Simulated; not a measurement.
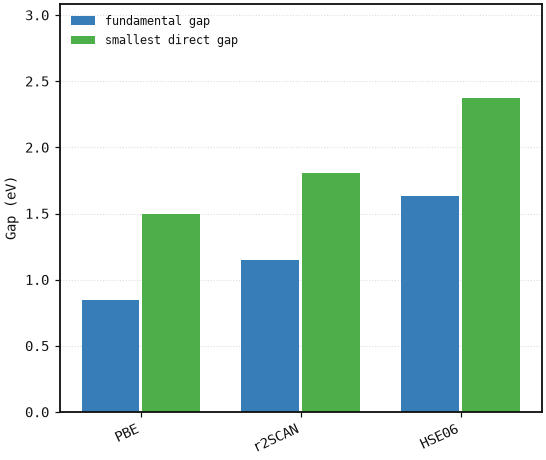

Gaps of ZrS₂, space group C2/m (No. 12), 3 atoms in the cell, 1T (CdI2) bulk type, uniaxial (x) strain −0.5%, at several levels of theory on one cell (plane waves and PAW; edges over the mesh and the special points).

**How does the gap depend on the level, and does its kind change?**

In rising order: PBE 0.85 eV, r2SCAN 1.15 eV and HSE06 1.63 eV. It is indirect at every level.

Timing: 3 timed runs behind this (inputs of 3 atoms) took 4 to 94 s of wall time each, on 2 threads of Intel Xeon Platinum 8488C (Sapphire Rapids). The hosts were shared, and the program was a development build.
